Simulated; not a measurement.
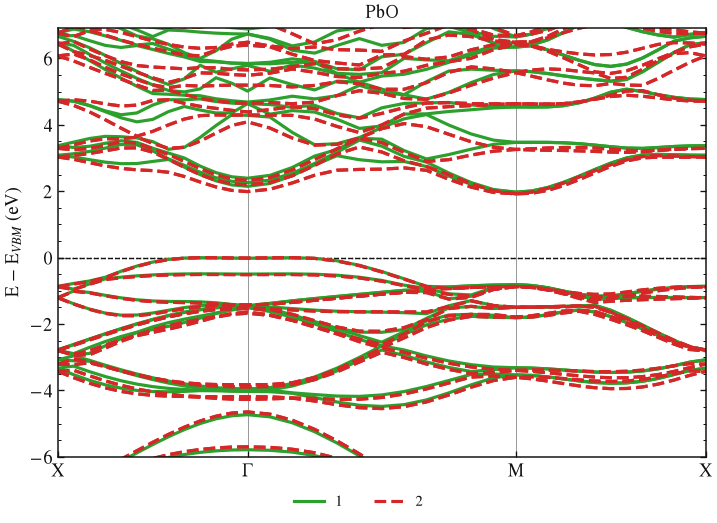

Band structures of a (001) slab cut from PbO (P4/nmm), ended by Pb planes, 8 atoms in the cell, by two methods on the same cell. Each is counted from its own valence-band top.

Q: Which curve is which? The methods: PBEsol, PBEsol+SOC.

A: 1 is PBEsol; 2 is PBEsol+SOC. PBEsol gives a gap of 1.97 eV along the path and PBEsol+SOC gives a gap of 1.92 eV along the path. Spin-orbit coupling splits levels that are degenerate without it.

Settings. PBEsol: DFT PBEsol, scalar-relativistic, plane waves, PAW, no spin polarisation, 7×7×1 k mesh, 420 eV cutoff, Gaussian smearing of 0.05 eV. PBEsol+SOC: DFT PBEsol, spin-orbit coupling, plane waves, PAW, 7×7×1 k mesh, 420 eV cutoff, Gaussian smearing of 0.05 eV.

Wall times with 8 atoms in the input: PBEsol single point, 68 s; PBEsol single point with spin-orbit coupling, 9.2 min. They ran on 2 threads of Arm Neoverse V1. This isn't a like-for-like benchmark. The hosts were shared, and the program was a development build.
